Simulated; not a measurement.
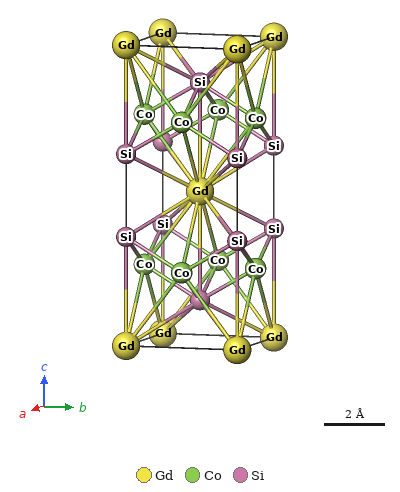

The structure as given in the input (ball-and-stick view of the cell 2 times as large as that of the calculation, set on its symmetry axes, seen slightly off an axis). An atom can appear more than once, as a periodic image.

**Geometry relaxation of GdCo2Si2 (part 1 of 3)**

System: GdCo2Si2 (I4/mmm, 5 atoms in the cell).
Method: DFT PBE, scalar-relativistic, plane waves, PAW, spin-polarised.

The structure was built on a prototype by a generator; it need not be a known phase. It belongs to a series of runs on one base structure; here: La -> Gd on all its sites, cell and atoms relaxed. Figures and captions count atoms from 1; the log counts them from 0 in places.

**Output**
```
basis.fft_grid_basis auto: the FFT boxes are laid along the combinations [[1, 0, 1], [0, 1, 1], [0, 0, 1]] of the cell's own vectors, 3.923, 3.923 and 5.782 Å long. The dense box has 27×27×40 points. Along the cell's own vectors, as sized, it would have 40×40×40, 2.19 times as many. Of the 16 symmetry operations that the crystal satisfies within crystal.symmetry.tolerance (time reversal apart; of a slab, those that keep its plane) the dense box along the cell's own vectors carries 16, and the one as laid loses 12 of those. basis.fft_grid_basis: typed keeps the cell's own vectors: state it where this run's energies or levels are differenced outside the engine with another run's, or held beside a run that keeps those vectors.
Gd: projections on atomic orbitals take those of the free atom [Kr 4d10] 4f7 5s2 5p6 5d1 6s2, of charge +0.00 (hamiltonian.pseudopotentials.projection_atoms); the dataset's partial waves leave at most 2.5e-4 of an orbital's norm unspanned inside its sphere
Engine: dft, aarch64-unknown-linux-gnu
Pseudopotentials: kind: paw
Pseudopotential: Gd, paw, valence charge 18, recommended cutoff 420 eV (normal), Gd.paw
Pseudopotential: Co, paw, valence charge 17, recommended cutoff 420 eV (normal), Co.paw
Pseudopotential: Si, paw, valence charge 4, recommended cutoff 420 eV (normal), Si.paw
Functional definition: PBE
  parameter kappa = 0.804
  parameter beta = 0.06672455060314922
  exchange = pbe_x(kappa = kappa, mu = beta*pi^2/3)
  correlation = pbe_c(beta = beta)
Crystal: 5 atoms, lattice volume = 78.076 Å³
Basis set: ecut = 420 eV, 1549 PW (Γ), FFT grids on a1+a3, a2+a3, a3, exchange–correlation on 54×54×80 points (8 copies of the dense FFT grid, shifted against one another)
Bands: 41, of which v1, the nominal top of the filled ones, is band 30 counted from 1 (29 counted from 0)
Symmetry: 16 space group operations
Space group: I4/mmm (ITA 139), of the structure as read, at distance tolerance 4.3e-5 Å
Magnetic group: BNS 139.531 (UNI 1191), of the structure as read, at distance tolerance 4.3e-5 Å
k-points: 59 of 512
Non-local potential: Gd, projectors of the file, l = 0: 3, l = 1: 2, l = 2: 2, l = 3: 3
Non-local potential: Co, projectors of the file, l = 0: 3, l = 1: 2, l = 2: 3, l = 3: 1
Non-local potential: Si, projectors of the file, l = 0: 2, l = 1: 2, l = 2: 2
PAW form: soft (Blöchl's): semilocal exchange-correlation on the pseudo side does not see the compensation charge
PAW one-centre angular grid: Gd, 590 points (default); XC on 64 Gauss nodes
PAW one-centre angular grid: Co, 590 points (default); XC on 64 Gauss nodes
PAW one-centre angular grid: Si, 110 points (default); XC on 64 Gauss nodes
Initial density: superposition of atomic densities (chi_scale 0.1, normalization cell, long waves kept (reshape's long-wave potential 0.00 eV rms))
Starting moments: Σ|m| = 7.67 μB on 1 of 5 sites
Initial wavefunctions: pseudopotential atomic-orbital guess
Functional: x = pbe(κ = 0.804, μ = 0.2195149727645171), c = pbe(β = 0.06672455060314922)
SCF iter   1: F=—  HF=-20862.396736 eV  |F-HF|=—  |Δ(HF+E_count)|=         —  Δρ=9.39e-2 (↑9.30e-2 ↓9.39e-2)  dr2=1.86e1  dr2_m=7.95e-2  M=6.852 μB ∫|m|=7.001 μB  β_m=0.30  ethr=3.10e-3  ⟨swp⟩=6.0  Hψ=18376  notcnv=0
Mixer restart at iter 1: flushing history
preconditioner: auto → Kerker (q_TF=auto, 2.611 Å⁻¹)  [metal: Δε(μ)=0.010 eV  Ē_g=8.223 eV  σ=0.100 eV  W_gap=0.06  n_scr=32 (ndim 8)  ℏωp=27.2 eV  f_vac=0.000  D(μ)=3.14/eV (n_scr^D=32)]
spin=Collinear: Kerker preconditioning applied to the charge; magnetization (m = ρ↑ − ρ↓) channel mixes plain (no charge-response kernel on spin).
SCF iter   2: F=—  HF=-20856.559907 eV  |F-HF|=—  |Δ(HF+E_count)|=    5.84e0  Δρ=1.99e-2 (↑1.62e-2 ↓1.99e-2)  dr2=3.17e-1  dr2_m=6.23e-2  M=6.907 μB ∫|m|=7.018 μB  β_m=0.30  ethr=3.10e-3  ⟨swp⟩=3.0  Hψ=11185  notcnv=0  defer=338
SCF iter   3: F=—  HF=-20857.470393 eV  |F-HF|=—  |Δ(HF+E_count)|=   9.10e-1  Δρ=1.79e-2 (↑1.48e-2 ↓1.79e-2)  dr2=3.09e-1  dr2_m=5.18e-2  M=6.942 μB ∫|m|=7.041 μB  β_m=0.65  ethr=5.28e-4  ⟨swp⟩=2.2  Hψ=8595  notcnv=0  defer=319
SCF iter   4: F=—  HF=-20859.753849 eV  |F-HF|=—  |Δ(HF+E_count)|=    2.28e0  Δρ=2.41e-2 (↑2.39e-2 ↓2.41e-2)  dr2=1.86e0  dr2_m=2.07e-2  M=7.052 μB ∫|m|=7.127 μB  β_m=0.46  ethr=5.15e-4  ⟨swp⟩=2.9  Hψ=9886  notcnv=0  defer=319  recentre
SCF iter   5: F=—  HF=-20859.796156 eV  |F-HF|=—  |Δ(HF+E_count)|=   4.23e-2  Δρ=1.19e-2 (↑8.88e-3 ↓1.19e-2)  dr2=1.55e-1  dr2_m=1.49e-2  M=7.038 μB ∫|m|=7.128 μB  β_m=0.81  ethr=5.15e-4  ⟨swp⟩=2.6  Hψ=8772  notcnv=0  defer=336
SCF iter   6: F=—  HF=-20860.061242 eV  |F-HF|=—  |Δ(HF+E_count)|=         —  Δρ=4.49e-3 (↑4.49e-3 ↓4.25e-3)  dr2=3.88e-2  dr2_m=2.26e-4  M=7.120 μB ∫|m|=7.205 μB  β_m=0.81  ethr=2.59e-4  ⟨swp⟩=3.0  Hψ=9463  notcnv=0  defer=339
Mixer restart at iter 6: flushing history
SCF iter   7: F=—  HF=-20860.082789 eV  |F-HF|=—  |Δ(HF+E_count)|=   2.15e-2  Δρ=5.00e-3 (↑5.00e-3 ↓3.00e-3)  dr2=2.85e-2  dr2_m=1.16e-3  M=7.130 μB ∫|m|=7.217 μB  β_m=0.62  ethr=6.47e-5  ⟨swp⟩=3.1  Hψ=10592  notcnv=0  defer=366
SCF iter   8: F=—  HF=-20860.059538 eV  |F-HF|=—  |Δ(HF+E_count)|=   2.33e-2  Δρ=1.76e-3 (↑1.33e-3 ↓1.76e-3)  dr2=6.17e-3  dr2_m=1.00e-4  M=7.120 μB ∫|m|=7.209 μB  β_m=0.81  ethr=4.75e-5  ⟨swp⟩=2.3  Hψ=8601  notcnv=0  defer=364
SCF iter   9: F=—  HF=-20860.061632 eV  |F-HF|=—  |Δ(HF+E_count)|=   2.09e-3  Δρ=1.40e-3 (↑1.40e-3 ↓1.10e-3)  dr2=2.18e-3  dr2_m=7.02e-5  M=7.121 μB ∫|m|=7.210 μB  β_m=0.70  ethr=1.03e-5  ⟨swp⟩=2.2  Hψ=7227  notcnv=0  defer=364
SCF iter  10: F=—  HF=-20860.061427 eV  |F-HF|=—  |Δ(HF+E_count)|=   2.04e-4  Δρ=8.05e-4 (↑8.05e-4 ↓5.25e-4)  dr2=6.33e-4  dr2_m=5.13e-5  M=7.120 μB ∫|m|=7.210 μB  β_m=0.85  ethr=3.63e-6  ⟨swp⟩=2.1  Hψ=7300  notcnv=0  defer=364
SCF iter  11: F=—  HF=-20860.061488 eV  |F-HF|=—  |Δ(HF+E_count)|=   6.06e-5  Δρ=2.51e-4 (↑2.51e-4 ↓6.81e-5)  dr2=3.10e-5  dr2_m=1.39e-5  M=7.122 μB ∫|m|=7.212 μB  β_m=0.92  ethr=1.06e-6  ⟨swp⟩=2.2  Hψ=7414  notcnv=0  defer=363
SCF iter  12: F=—  HF=-20860.061483 eV  |F-HF|=—  |Δ(HF+E_count)|=   4.58e-6  Δρ=7.84e-5 (↑2.80e-5 ↓7.84e-5)  dr2=6.33e-6  dr2_m=5.87e-7  M=7.122 μB ∫|m|=7.213 μB  β_m=0.96  ethr=5.16e-8  ⟨swp⟩=2.1  Hψ=8419  notcnv=0  defer=363
SCF iter  13: F=—  HF=-20860.061483 eV  |F-HF|=—  |Δ(HF+E_count)|=   8.30e-7  Δρ=4.37e-5 (↑4.37e-5 ↓1.36e-5)  dr2=1.17e-6  dr2_m=4.03e-7  M=7.123 μB ∫|m|=7.214 μB  β_m=0.98  ethr=1.06e-8  ⟨swp⟩=2.0  Hψ=7441  notcnv=0  defer=363
SCF iter  14: F=—  HF=-20860.061483 eV  |F-HF|=—  |Δ(HF+E_count)|=   4.18e-7  Δρ=3.18e-5 (↑3.18e-5 ↓1.32e-5)  dr2=1.12e-6  dr2_m=7.13e-8  M=7.123 μB ∫|m|=7.215 μB  β_m=0.99  ethr=1.96e-9  ⟨swp⟩=2.1  Hψ=6766  notcnv=0  defer=363
SCF iter  15: F=—  HF=-20860.061483 eV  |F-HF|=—  |Δ(HF+E_count)|=   4.02e-8  Δρ=8.58e-6 (↑8.58e-6 ↓3.52e-6)  dr2=8.21e-8  dr2_m=5.14e-9  M=7.123 μB ∫|m|=7.215 μB  β_m=0.98  ethr=1.86e-9  ⟨swp⟩=2.1  Hψ=5975  notcnv=0  defer=363
SCF iter  16: F=-20860.061483 eV  HF=-20860.061483 eV  |F-HF|=7.28e-12  |Δ(HF+E_count)|=   2.87e-9  Δρ=6.95e-7 (↑4.46e-7 ↓6.95e-7)  dr2=8.46e-11  dr2_m=2.06e-10  M=7.123 μB ∫|m|=7.215 μB  ethr=1.37e-10  ⟨swp⟩=9.1  Hψ=21019  notcnv=0
SCF 1 converged in 16 iterations: F = -20860.061483 eV  dr2 = 8.46e-11
  greatest PAW one-centre occupation: 1.000 electrons in one spin orbital (limit 2), on the Co atom at site 2 (counted from 0), in its partial waves of l = 1
relax step   1: F+E_penalty+E_count = -20860.06148295 eV  Δ(F+E_penalty+E_count) = +0.000e0 eV  max|allowed force component| = 7.228e-1 eV/Å  Δτ_max = 0.0000 Å  P = -4.054 GPa  Ω = 78.076 Å³  (16 SCF iters, dr2 threshold 1.00e-7 eV, accepted)
Crystal: 5 atoms, lattice volume = 72.622 Å³
Basis set: ecut = 420 eV, 1421 PW (Γ), FFT grids on a1+a3, a2+a3, a3, exchange–correlation on 54×54×80 points (8 copies of the dense FFT grid, shifted against one another)
Initial density: handed on by an earlier stage of this run
Starting moments: Σ|m| = 7.67 μB on 1 of 5 sites; this step starts from the density that it was given
Initial wavefunctions: those handed on with the density
iter 1 solved again at ethr=4.54e-4 eV; its pass at ethr=3.10e-3 eV (dr2=2.72e-1 eV) is discarded
SCF iter   1: F=—  HF=-20860.179959 eV  |F-HF|=—  |Δ(HF+E_count)|=         —  Δρ=1.37e-2 (↑1.32e-2 ↓1.37e-2)  dr2=2.75e-1  dr2_m=4.73e-2  M=7.113 μB ∫|m|=7.194 μB  β_m=0.30  ethr=4.54e-4  ⟨swp⟩=1.1  Hψ=26562  notcnv=0
preconditioner: auto → Kerker (q_TF=auto, 2.643 Å⁻¹)  [metal: Δε(μ)=0.030 eV  Ē_g=8.485 eV  σ=0.100 eV  W_gap=0.17  n_scr=32 (ndim 8)  ℏωp=28.2 eV  f_vac=0.000  D(μ)=2.60/eV (n_scr^D=22)]
spin=Collinear: Kerker preconditioning applied to the charge; magnetization (m = ρ↑ − ρ↓) channel mixes plain (no charge-response kernel on spin).
SCF iter   2: F=—  HF=-20860.159603 eV  |F-HF|=—  |Δ(HF+E_count)|=   2.04e-2  Δρ=7.85e-3 (↑5.73e-3 ↓7.85e-3)  dr2=2.72e-2  dr2_m=2.68e-2  M=7.109 μB ∫|m|=7.190 μB  β_m=0.35  ethr=4.54e-4  ⟨swp⟩=2.0  Hψ=7212  notcnv=0
SCF iter   3: F=—  HF=-20860.161695 eV  |F-HF|=—  |Δ(HF+E_count)|=   2.09e-3  Δρ=4.84e-3 (↑3.72e-3 ↓4.84e-3)  dr2=1.07e-2  dr2_m=1.07e-2  M=7.101 μB ∫|m|=7.184 μB  β_m=0.54  ethr=4.54e-5  ⟨swp⟩=2.5  Hψ=7774  notcnv=0  defer=1
SCF iter   4: F=—  HF=-20860.165942 eV  |F-HF|=—  |Δ(HF+E_count)|=   4.25e-3  Δρ=1.72e-3 (↑1.72e-3 ↓1.64e-3)  dr2=4.75e-3  dr2_m=1.01e-4  M=7.090 μB ∫|m|=7.172 μB  β_m=0.70  ethr=1.79e-5  ⟨swp⟩=2.0  Hψ=8252  notcnv=0  defer=84
SCF iter   5: F=—  HF=-20860.166980 eV  |F-HF|=—  |Δ(HF+E_count)|=   1.04e-3  Δρ=8.01e-4 (↑8.01e-4 ↓6.26e-4)  dr2=1.03e-3  dr2_m=3.15e-5  M=7.088 μB ∫|m|=7.169 μB  β_m=0.65  ethr=7.92e-6  ⟨swp⟩=2.2  Hψ=7567  notcnv=0  defer=93
SCF iter   6: F=—  HF=-20860.166851 eV  |F-HF|=—  |Δ(HF+E_count)|=   1.29e-4  Δρ=1.81e-4 (↑1.75e-4 ↓1.81e-4)  dr2=2.83e-5  dr2_m=2.04e-6  M=7.086 μB ∫|m|=7.167 μB  β_m=0.82  ethr=1.71e-6  ⟨swp⟩=2.1  Hψ=7801  notcnv=0  defer=97
SCF iter   7: F=—  HF=-20860.166875 eV  |F-HF|=—  |Δ(HF+E_count)|=   2.38e-5  Δρ=8.94e-5 (↑7.50e-5 ↓8.94e-5)  dr2=1.14e-5  dr2_m=1.94e-7  M=7.086 μB ∫|m|=7.166 μB  β_m=0.91  ethr=4.72e-8  ⟨swp⟩=2.0  Hψ=8409  notcnv=0  defer=94
SCF iter   8: F=—  HF=-20860.166876 eV  |F-HF|=—  |Δ(HF+E_count)|=   7.08e-7  Δρ=1.67e-5 (↑1.67e-5 ↓1.53e-5)  dr2=5.79e-7  dr2_m=4.48e-8  M=7.085 μB ∫|m|=7.166 μB  β_m=0.96  ethr=1.89e-8  ⟨swp⟩=2.1  Hψ=6541  notcnv=0  defer=94
SCF iter   9: F=—  HF=-20860.166876 eV  |F-HF|=—  |Δ(HF+E_count)|=   3.96e-8  Δρ=4.18e-6 (↑3.98e-6 ↓4.18e-6)  dr2=5.85e-8  dr2_m=2.08e-9  M=7.085 μB ∫|m|=7.166 μB  β_m=0.97  ethr=9.65e-10  ⟨swp⟩=2.0  Hψ=7452  notcnv=0  defer=94
SCF iter  10: F=-20860.166876 eV  HF=-20860.166876 eV  |F-HF|=5.57e-8  |Δ(HF+E_count)|=  9.75e-10  Δρ=5.36e-6 (↑5.36e-6 ↓5.31e-6)  dr2=7.08e-8  dr2_m=9.60e-11  M=7.085 μB ∫|m|=7.166 μB  ethr=9.75e-11  ⟨swp⟩=6.6  Hψ=18657  notcnv=0
the search or the solves at the SCF's close seem to have found levels that the self-consistency loop had missed (the run counts 1). By its estimate they hold under 1e-12 electrons; where the run keeps them, the occupations were computed again with them
SCF 2 converged in 10 iterations: F = -20860.166876 eV  dr2 = 7.08e-8
relax step   2: F+E_penalty+E_count = -20860.16687565 eV  Δ(F+E_penalty+E_count) = -1.054e-1 eV  max|allowed force component| = 4.858e-3 eV/Å  Δτ_max = 0.0944 Å  P = +3.637 GPa  Ω = 72.622 Å³  energy of the carried Pulay correction = +2.443e-3 eV  (10 SCF iters, dr2 threshold 5.00e-7 eV, accepted)
Crystal: 5 atoms, lattice volume = 74.450 Å³
Basis set: ecut = 420 eV, 1469 PW (Γ), FFT grids on a1+a3, a2+a3, a3, exchange–correlation on 54×54×80 points (8 copies of the dense FFT grid, shifted against one another)
iter 1 solved again at ethr=3.40e-5 eV; its pass at ethr=3.10e-3 eV (dr2=2.04e-2 eV) is discarded
```

The PBE cell relaxation behind this (5 atoms in its input) took 25 s of wall time on 8 threads of Arm Neoverse V2, with a peak memory of 0.73 GiB. Launch command: `dft run input.yaml --threads 8 --pin off --max-ram 14336MiB --backend cpu --events-out ev --progress --plain --runs-dir out`. The host was shared with other jobs. The program was a development build.
